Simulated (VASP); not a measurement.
# Band-structure calculation of GaN

GaN (I-4m2, 2 atoms in the cell), computed with DFT, PBE, plane waves, PAW (VASP 6.6.1).

The structure was built on a prototype by a generator. The geometry comes from this level: r2SCAN (a point of a series of strains). It belongs to a series of runs on one base structure; here: epitaxial_xy strain -2.0%.

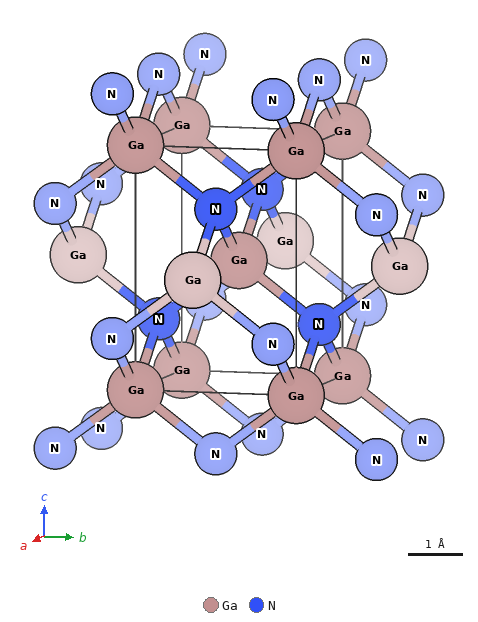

*The structure as given in the input (ball-and-stick view of the cell 2 times as large as that of the calculation, set on its symmetry axes, seen slightly off an axis; neighbours outside the cell are drawn fainter).*

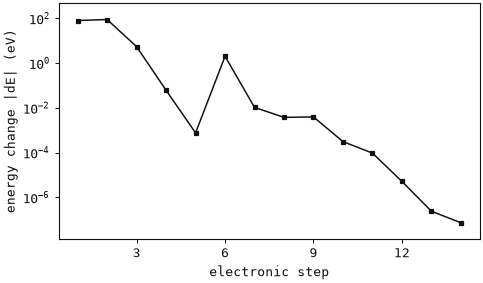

*Convergence of the self-consistent field: energy change |dE| against the electronic step.*

It takes 14 electronic steps. The density is held fixed in the first few steps, and dE rises again when its update begins.

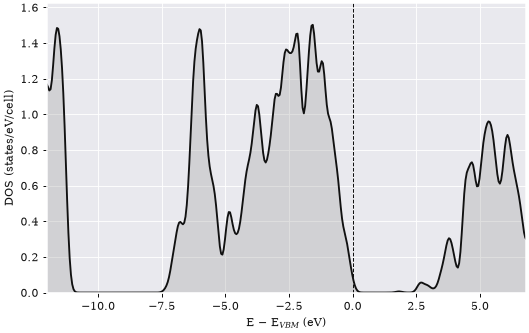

*Density of states (the curve is built from the levels of the k mesh with Gaussians 0.3 eV wide, which also blur the band edges), with energies from the valence-band top.*

There is a gap of 1.82 eV on the k-point mesh. Small ripples come from the finite k-point mesh.

The input that produced these results follows, with the program's output.

INCAR:
```
ENCUT = 520.000000
SIGMA = 0.020000
EDIFF = 1.00e-07
GGA = PE
PREC = Accurate
IBRION = -1
ISIF = 2
ISMEAR = -1
NBANDS = 16
NELM = 120
NSW = 0
LASPH = .TRUE.
LCHARG = .TRUE.
LELF = .TRUE.
LWAVE = .FALSE.
LREAL = .FALSE.
```

KPOINTS:
```
KPOINTS created by Atomic Simulation Environment
0
Gamma
10 10 10
0 0 0
```

KPOINTS_OPT:
```
special points
6
Reciprocal
0.0000000000 0.0000000000 0.0000000000 1
-0.5000000000 -0.5000000000 0.0000000000 1
-0.3750000000 -0.3750000000 0.2500000000 1
-0.3750000000 0.0000000000 0.3750000000 1
0.0000000000 0.0000000000 0.5000000000 1
-0.5000000000 -0.2500000000 0.2500000000 1
```

POSCAR:
```
Ga N
 1.0000000000000000
     0.0000000000000000    2.2030739097000001    2.2968536679999998
     2.2030739097000001    0.0000000000000000    2.2968536679999998
     2.2030739097000001    2.2030739097000001    0.0000000000000000
 Ga  N
   1   1
Cartesian
  0.0000000000000000  0.0000000000000000  0.0000000000000000
  1.1015369548499998  1.1015369548499998  1.1484268339999997
```

Command:
```bash
mpirun -np 1 vasp_std
```

OSZICAR:
```
N       E                     dE             d eps       ncg     rms          rms(c)
DAV:   1     0.811546206421E+02    0.81155E+02   -0.93852E+03  3704   0.204E+03
DAV:   2    -0.860437428914E+01   -0.89759E+02   -0.83828E+02  3784   0.328E+02
DAV:   3    -0.140857783874E+02   -0.54814E+01   -0.54625E+01  3744   0.693E+01
DAV:   4    -0.141474284329E+02   -0.61650E-01   -0.61642E-01  4216   0.788E+00
DAV:   5    -0.141482009332E+02   -0.77250E-03   -0.77250E-03  3904   0.780E-01    0.781E+00
DAV:   6    -0.121012450455E+02    0.20470E+01   -0.48764E+00  4960   0.406E+01    0.268E+00
DAV:   7    -0.121118628706E+02   -0.10618E-01   -0.33372E-01  3664   0.652E+00    0.178E+00
DAV:   8    -0.121080494884E+02    0.38134E-02   -0.53485E-02  3752   0.332E+00    0.751E-01
DAV:   9    -0.121040739892E+02    0.39755E-02   -0.14499E-02  4960   0.284E+00    0.186E-01
DAV:  10    -0.121043878556E+02   -0.31387E-03   -0.15678E-03  3912   0.570E-01    0.862E-02
DAV:  11    -0.121042914781E+02    0.96378E-04   -0.28783E-04  4888   0.252E-01    0.105E-02
DAV:  12    -0.121042967024E+02   -0.52244E-05   -0.29307E-05  3768   0.531E-02    0.115E-02
DAV:  13    -0.121042964592E+02    0.24328E-06   -0.79444E-07  4168   0.152E-02    0.345E-03
DAV:  14    -0.121042963848E+02    0.74385E-07   -0.52438E-08  2904   0.300E-03
   1 F= -.12104296E+02 E0= -.12104296E+02  d E =-.829959E-11
       N       E                     dE             ncg
DAV:   1     0.224917945154E+04   -0.41898E+04      232
DAV:   2     0.176731572205E+04   -0.48186E+03      216
DAV:   3     0.173973145121E+04   -0.27584E+02      240
DAV:   4     0.173945142801E+04   -0.28002E+00      240
DAV:   5     0.173944742894E+04   -0.39991E-02      232
DAV:   6     0.173944728083E+04   -0.14811E-03      264
DAV:   7     0.173944727942E+04   -0.14099E-05      256
DAV:   8     0.173944727937E+04   -0.50202E-07      208
```

Parts of OUTCAR:
```
k-points           NKPTS =    102   k-points in BZ     NKDIM =    102   number of bands    NBANDS=     16

   NELECT =      18.0000    total number of electrons

   dimension x,y,z NGX =    24 NGY =   24 NGZ =   24
   dimension x,y,z NGXF=    48 NGYF=   48 NGZF=   48

  energy-cutoff  :      520.00
  volume of cell :       22.30
      direct lattice vectors                 reciprocal lattice vectors
     0.000000000  2.203073910  2.296853668    -0.226955618  0.226955618  0.217689097
     2.203073910  0.000000000  2.296853668     0.226955618 -0.226955618  0.217689097
     2.203073910  2.203073910  0.000000000     0.226955618  0.226955618 -0.217689097

 k-points in reciprocal lattice and weights: KPOINTS created by Atomic Simulation Env
   0.00000000  0.00000000  0.00000000       0.001
   0.10000000 -0.00000000  0.00000000       0.008
   0.20000000 -0.00000000  0.00000000       0.008
   0.30000000  0.00000000  0.00000000       0.008
   0.40000000 -0.00000000  0.00000000       0.008
   0.50000000 -0.00000000  0.00000000       0.004
   0.10000000  0.10000000  0.00000000       0.002
   0.20000000  0.10000000  0.00000000       0.008
   0.30000000  0.10000000  0.00000000       0.008
   0.40000000  0.10000000  0.00000000       0.008
   0.50000000  0.10000000  0.00000000       0.008
  -0.40000000  0.10000000  0.00000000       0.008
  -0.30000000  0.10000000  0.00000000       0.008
  -0.20000000  0.10000000  0.00000000       0.008
  -0.10000000  0.10000000  0.00000000       0.004
   0.20000000  0.20000000  0.00000000       0.002
   0.30000000  0.20000000  0.00000000       0.008
   0.40000000  0.20000000  0.00000000       0.008
   0.50000000  0.20000000  0.00000000       0.008
  -0.40000000  0.20000000  0.00000000       0.008
  -0.30000000  0.20000000  0.00000000       0.008
  -0.20000000  0.20000000  0.00000000       0.004
   0.30000000  0.30000000  0.00000000       0.002
   0.40000000  0.30000000  0.00000000       0.008
   0.50000000  0.30000000  0.00000000       0.008
  -0.40000000  0.30000000  0.00000000       0.008
  -0.30000000  0.30000000  0.00000000       0.004
   0.40000000  0.40000000  0.00000000       0.002
   0.50000000  0.40000000  0.00000000       0.008
  -0.40000000  0.40000000  0.00000000       0.004
   0.50000000  0.50000000  0.00000000       0.001
   0.10000000  0.00000000  0.10000000       0.004
   0.20000000  0.00000000  0.10000000       0.016
   0.30000000  0.00000000  0.10000000       0.016
   0.40000000  0.00000000  0.10000000       0.016
   0.50000000 -0.00000000  0.10000000       0.016
  -0.40000000  0.00000000  0.10000000       0.016
  -0.30000000  0.00000000  0.10000000       0.016
  -0.20000000  0.00000000  0.10000000       0.016
  -0.10000000  0.00000000  0.10000000       0.008
   0.30000000  0.20000000  0.10000000       0.008
   0.40000000  0.20000000  0.10000000       0.016
   0.50000000  0.20000000  0.10000000       0.016
  -0.40000000  0.20000000  0.10000000       0.016
  -0.30000000  0.20000000  0.10000000       0.016
  -0.20000000  0.20000000  0.10000000       0.016
  -0.10000000  0.20000000  0.10000000       0.008
   0.40000000  0.30000000  0.10000000       0.008
   0.50000000  0.30000000  0.10000000       0.016
  -0.40000000  0.30000000  0.10000000       0.016
  -0.30000000  0.30000000  0.10000000       0.016
  -0.20000000  0.30000000  0.10000000       0.008
   0.50000000  0.40000000  0.10000000       0.008
  -0.40000000  0.40000000  0.10000000       0.016
  -0.30000000  0.40000000  0.10000000       0.008
  -0.40000000  0.50000000  0.10000000       0.004
   0.20000000  0.00000000  0.20000000       0.004
   0.30000000 -0.00000000  0.20000000       0.016
   0.40000000 -0.00000000  0.20000000       0.016
   0.50000000 -0.00000000  0.20000000       0.016
  -0.40000000  0.00000000  0.20000000       0.016
  -0.30000000  0.00000000  0.20000000       0.016
  -0.20000000  0.00000000  0.20000000       0.008
   0.30000000  0.10000000  0.20000000       0.008
   0.40000000  0.10000000  0.20000000       0.016
   0.50000000  0.10000000  0.20000000       0.016
  -0.40000000  0.10000000  0.20000000       0.008
   0.50000000  0.30000000  0.20000000       0.008
  -0.40000000  0.30000000  0.20000000       0.016
  -0.30000000  0.30000000  0.20000000       0.016
  -0.20000000  0.30000000  0.20000000       0.016
  -0.10000000  0.30000000  0.20000000       0.008
  -0.40000000  0.40000000  0.20000000       0.008
  -0.30000000  0.40000000  0.20000000       0.016
  -0.20000000  0.40000000  0.20000000       0.008
  -0.30000000  0.50000000  0.20000000       0.004
   0.30000000  0.00000000  0.30000000       0.004
   0.40000000 -0.00000000  0.30000000       0.016
   0.50000000 -0.00000000  0.30000000       0.016
  -0.40000000  0.00000000  0.30000000       0.016
  -0.30000000  0.00000000  0.30000000       0.008
   0.40000000  0.10000000  0.30000000       0.008
   0.50000000  0.10000000  0.30000000       0.016
  -0.40000000  0.10000000  0.30000000       0.016
  -0.30000000  0.10000000  0.30000000       0.016
  -0.20000000  0.10000000  0.30000000       0.008
  -0.30000000  0.40000000  0.30000000       0.008
  -0.20000000  0.40000000  0.30000000       0.016
  -0.10000000  0.40000000  0.30000000       0.008
  -0.20000000  0.50000000  0.30000000       0.004
   0.40000000  0.00000000  0.40000000       0.004
   0.50000000 -0.00000000  0.40000000       0.016
  -0.40000000  0.00000000  0.40000000       0.008
   0.50000000  0.10000000  0.40000000       0.008
  -0.40000000  0.10000000  0.40000000       0.016
  -0.30000000  0.10000000  0.40000000       0.008
  -0.40000000  0.20000000  0.40000000       0.008
  -0.30000000  0.20000000  0.40000000       0.008
  -0.10000000  0.50000000  0.40000000       0.004
   0.50000000  0.00000000  0.50000000       0.002
  -0.40000000  0.10000000  0.50000000       0.004
  -0.30000000  0.20000000  0.50000000       0.004

 E-fermi :   6.0233

 k-point     1 :       0.0000    0.0000    0.0000
  band No.  band energies     occupation
      1     -10.5873      2.00000
      2      -7.9304      2.00000
      3      -7.8816      2.00000
      4      -7.8816      2.00000
      5      -7.5542      2.00000
      6      -7.5515      2.00000
      7       5.4290      2.00000
      8       5.6407      2.00000
      9       5.6407      2.00000
     10       7.4586      0.00000
     11      16.0122      0.00000
     12      16.0122      0.00000
     13      16.1247      0.00000
     14      23.5368      0.00000
     15      23.7349      0.00000
     16      24.7539      0.00000

 k-point     2 :       0.1000   -0.0000    0.0000
  band No.  band energies     occupation
      1     -10.4709      2.00000
      2      -7.9089      2.00000
      3      -7.8671      2.00000
      4      -7.8517      2.00000
      5      -7.5542      2.00000
      6      -7.5540      2.00000
      7       4.4736      2.00000
      8       5.3858      2.00000
      9       5.5405      2.00000
     10       8.2996      0.00000
     11      15.5080      0.00000
     12      16.2061      0.00000
     13      16.2602      0.00000
     14      22.5194      0.00000
     15      23.6810      0.00000
     16      23.7792      0.00000

 k-point     3 :       0.2000   -0.0000    0.0000
  band No.  band energies     occupation
      1     -10.1745      2.00000
      2      -7.8676      2.00000
      3      -7.8331      2.00000
      4      -7.7037      2.00000
      5      -7.5563      2.00000
      6      -7.5476      2.00000
      7       2.6384      2.00000
      8       5.0856      2.00000
      9       5.2946      2.00000
     10       9.3844      0.00000
     11      14.6988      0.00000
     12      16.4391      0.00000
     13      16.5709      0.00000
     14      21.7807      0.00000
     15      22.7555      0.00000
     16      22.8320      0.00000

 k-point     4 :       0.3000    0.0000    0.0000
  band No.  band energies     occupation
      1      -9.8511      2.00000
      2      -7.8367      2.00000
      3      -7.8024      2.00000
      4      -7.5467      2.00000
      5      -7.5328      2.00000
      6      -7.3072      2.00000
      7       0.7200      2.00000
      8       4.7504      2.00000
      9       5.0175      2.00000
     10      10.0661      0.00000
     11      14.3175      0.00000
     12      16.2911      0.00000
     13      16.6708      0.00000
     14      21.4254      0.00000
     15      23.1241      0.00000
     16      23.1340      0.00000

 k-point     5 :       0.4000   -0.0000    0.0000
  band No.  band energies     occupation
      1      -9.6510      2.00000
      2      -7.8239      2.00000
      3      -7.7891      2.00000
      4      -7.5266      2.00000
      5      -7.5026      2.00000
      6      -6.6860      2.00000
      7      -0.9107      2.00000
      8       4.4989      2.00000
      9       4.8108      2.00000
     10      10.3052      0.00000
     11      14.3558      0.00000
     12      15.9772      0.00000
     13      16.5033      0.00000
     14      21.3269      0.00000
     15      24.4662      0.00000
     16      24.6255      0.00000

 [... the levels of 96 k-points are left out ...]

 k-point   102 :      -0.3000    0.2000    0.5000
  band No.  band energies     occupation
      1      -9.3883      2.00000
      2      -7.7614      2.00000
      3      -7.7076      2.00000
      4      -7.5496      2.00000
      5      -7.5198      2.00000
      6      -5.5573      2.00000
      7      -0.1648      2.00000
      8       1.8722      2.00000
      9       1.8892      2.00000
     10      11.2519      0.00000
     11      13.8793      0.00000
     12      15.9043      0.00000
     13      16.8915      0.00000
     14      20.9227      0.00000
     15      25.4529      0.00000
     16      29.2918      0.00000

  Total        1.6827290      1.6827290      0.9207666      0.0000000     -0.0000000      0.0000000
  in kB      120.9214374    120.9214374     66.1665788      0.0000000     -0.0000000      0.0000000
  external PRESSURE =     102.6698179 kB  Pullay stress =       0.0000000 kB

 POSITION                                       TOTAL-FORCE (eV/Angst)
 -----------------------------------------------------------------------------------
      0.00000      0.00000      0.00000        -0.000000     -0.000000      0.000000
      1.10154      1.10154      1.14843         0.000000      0.000000     -0.000000
 -----------------------------------------------------------------------------------
    total drift:                                0.000000      0.000000      0.000002

  FREE ENERGIE OF THE ION-ELECTRON SYSTEM (eV)
  ---------------------------------------------------
  free  energy   TOTEN  =       -12.1042963848 eV

  energy  without entropy=      -12.1042963848  energy(sigma->0) =      -12.10429638
```

Results in brief:

| quantity | value |
| --- | --- |
| outcome | converged |
| space group (tolerance 0.01 Å) | I-4m2 (119) |
| electrons treated | 18 |
| free energy | −12.1043 eV |
| Fermi energy | 6.023 eV |
| band gap | 1.82 eV |
| pressure | 10.27 GPa |
| largest force (length of the vector) | under 0.001 eV/Å |
| hardware | 1 CPU thread, shared host |
| wall time | 23 s |
| peak memory | 0.18 GiB |

Notes:

The cell is under a pressure of 10.3 GPa at this level, so it is not at its volume of zero pressure.

Hardware used: one MPI rank of Intel Xeon Platinum 8488C. The machine was shared with other jobs.
